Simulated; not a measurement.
System: hexagonal-diamond (lonsdaleite-type) Si, space group P6_3/mmc (No. 194), 4 atoms in the cell, relaxed with r2SCAN; unstrained, a = 3.832 Å, c = 6.341 Å (hexagonal axes). The cell is strained along x with the other two lengths held, and the atoms are relaxed again with r2SCAN. Points keep the names of the unstrained cell; those that the strain makes unlike carry their reduced coordinates. Level of theory: PBE, built-in PAW set, no spin polarisation, no spin-orbit coupling, 12×12×4 k mesh, 420 eV cutoff, Fermi-Dirac smearing of 0.02 eV.

At 0 % the lowest conduction levels at the points plotted lie 0.43 eV (M (0 ½ 0)), 0.43 eV (M (½ ½ 0)/(½ 0 0)) and 1.04 eV (Γ) above the valence top at Γ.

> How does each level move from 0 % to +1.87 %?

M (0 ½ 0) falls by 0.20 eV, M (½ ½ 0)/(½ 0 0) stays within 0.01 eV and Γ falls by 0.23 eV. Unstrained, the M points are equivalent. At +1.87 % the lowest conduction level is 0.23 eV at M (0 ½ 0) and 0.43 eV at M (½ ½ 0)/(½ 0 0) above the valence top, a splitting of 0.21 eV, or 112 meV for each 1 % of strain on average.

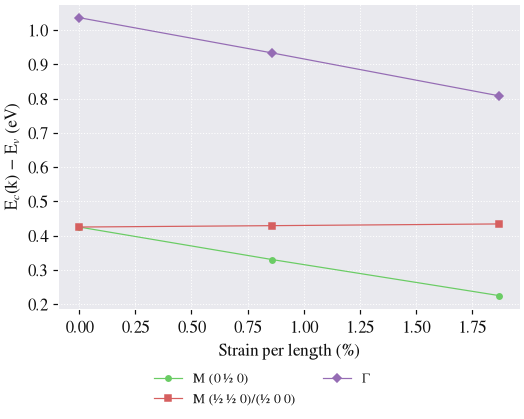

Lowest conduction level at each named k point, counted from the valence-band top at Γ.

```csv
strain,M (0 ½ 0) (eV),M (½ ½ 0)/(½ 0 0) (eV),Γ (eV)
0 %,0.43,0.43,1.04
+0.86 %,0.33,0.43,0.93
+1.87 %,0.23,0.43,0.81
```

The strain splits the twofold valence top at Γ, and levels count from its highest part. LDA, GGA and most meta-GGA functionals understate gaps. The cell was built by a generator and needn't be a form met in nature.

Run times: 3 timed runs behind this (PBE single point; inputs of 4 atoms) needed 1.4 to 2.7 s of wall time each, on 4 threads of Arm Neoverse V1 (where recorded). Some hosts were shared with other jobs. The program was a development build.
